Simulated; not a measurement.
Input file:

```
crystal:
  lattice:
    - [2.5088313642, 0.0, 0.0]
    - [-1.2544156821, 2.1727116952, 0.0]
    - [0.0, 0.0, 28.0]
  atoms:
    - { symbol: B, position: [0.3333333333, 0.6666666667, 0.5000000222] }
    - { symbol: "N", position: [0.6666666667, 0.3333333333, 0.4999999778] }
  periodic: [true, true, false]
basis:
  ecutwfc: 420
kpoints:
  mp_grid: { grid: [12, 12, 1] }
hamiltonian:
  xc: pbe
  dispersion: d3bj
scf:
  occupations: { method: gaussian, width: 0.02 }
output:
  forces: true
  stress: true
  eigenvalues: true
  write_density: true
  write_potential: true
  elf: true
  volumetric_format: npy
relax:
  adjacent_minimum: "off"
  f_tol: 0.005
  max_steps: 80
  cell: { stress_2d_tol: 0.02 }
```

Launched as:

```sh
dft run input.yaml --threads 1 --pin off --max-ram 2560MiB --backend cpu --events-out ev --progress --plain --runs-dir out
```

The fields are those of the relaxed geometry.

Computed with DFT PBE+D3(BJ), scalar-relativistic, plane waves, PAW.

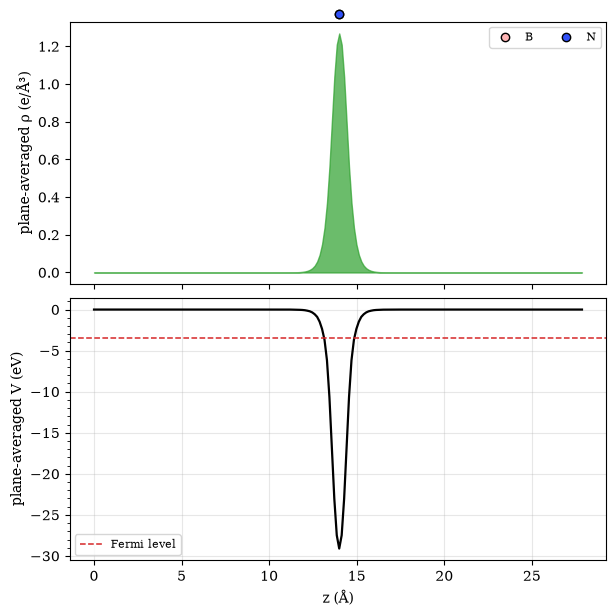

BN (slab). Plane average of the electrostatic potential energy of an electron and of the valence electron density across the slab. Circles mark the heights of the atoms.

In a PAW calculation such maps are meaningful between the atoms, not at the nuclei.

### How far above the Fermi level of the calculation is the vacuum level?

3.5 eV. The slab has a gap, so the Fermi level lies inside it and this isn't a work function in the metallic sense.

### What are the slab's thickness and the vacuum gap?

The outermost nuclei are 0.0 Å apart, in 1 atomic plane; the empty part of the cell is 28.0 Å wide.

A run of the PBE+D3(BJ) cell relaxation behind this (2 atoms in its input) took 32 s of wall time on one thread of Intel Xeon at 2.5 GHz (Skylake/Cascade Lake), with a peak memory of 0.39 GiB. The host was shared, and the program was a development build.
